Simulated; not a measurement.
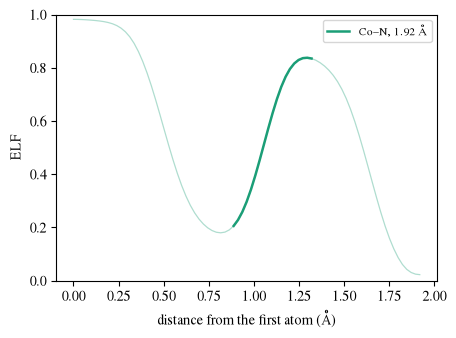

Figure 1: CoN. ELF along straight lines between neighbouring atoms. Thin, pale parts lie inside the atomic spheres.

Space group F-43m (the run itself found P-4m2); built by placing these elements on a known structure type; computed pressure about −23 GPa in this cell; site moments Co: +0.4 μB (×2) and −0.4 μB (×2) in one cell of 8 atoms (antiferromagnetic in this solution, which needn't be the ground state, with some nearest magnetic neighbours parallel and some opposed); spin-polarised.

The calculation used an electronic-structure code, DFT, PAW plane waves, PBE.

Core electrons are frozen (PAW), and the valence fields are smoothed inside the atomic spheres.

Q: What can be read from the curves?

A: Co–N (1.92 Å): the ELF peaks at about 0.85 in the valence shell of N, 0.6 Å from its nucleus, and is about 0.30 at the midpoint.

Time and hardware: the run behind this (4 atoms in its input) took 43 s on one thread (processor not recorded). The program was a development build.
